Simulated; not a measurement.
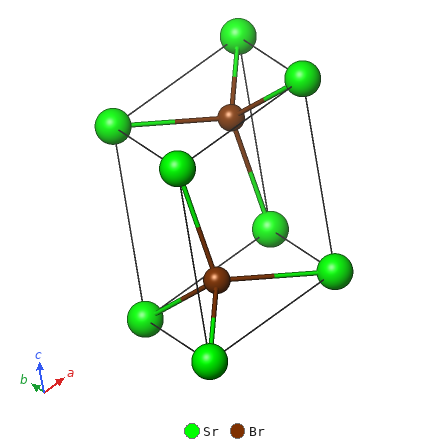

System: SrBr₂, space group Fm-3m (No. 225) (cell built by us, not taken from a database). The picture shows the cell.

Starting cell:
```xyz
3
Lattice="2.5988 1.5004 4.2418 -2.5988 1.5004 4.2418 0.0000 -3.0008 4.2418" Properties=species:S:1:pos:R:3 pbc="T T T"
Sr    0.0000    0.0000    0.0000
Br    0.0000    0.0000    3.1823
Br    0.0000    0.0000    9.5432
```

Method: Born effective charges by linear response at the zone centre, in units of the proton charge, Cartesian axes of the given cell; DFT, PBE, plane waves, PAW. Level: PBE, no spin polarisation.

- periodic directions: 3
- potentials: PAW
- wave cutoff: 420 eV
- k mesh: 6×6×6

Predict the mean Born effective charge of each atom. The cases: Sr; Br 1; Br 2.

The largest in size is that of Sr, 2.54 e, and the charges add up to 0.00 e. The charges are isotropic.

```tsv
atom	mean Born effective charge (e)
Sr	2.54
Br 1	-1.27
Br 2	-1.27
```

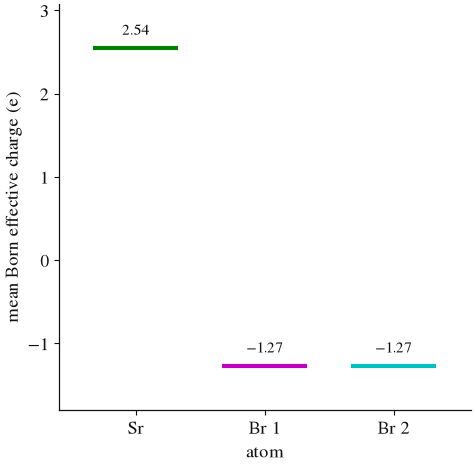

Time and hardware: the run behind this (3 atoms in its input) took 45 s of wall time on 2 threads of Arm Neoverse N1, with a peak memory of 0.62 GiB. The host was shared, and the program was a development build.
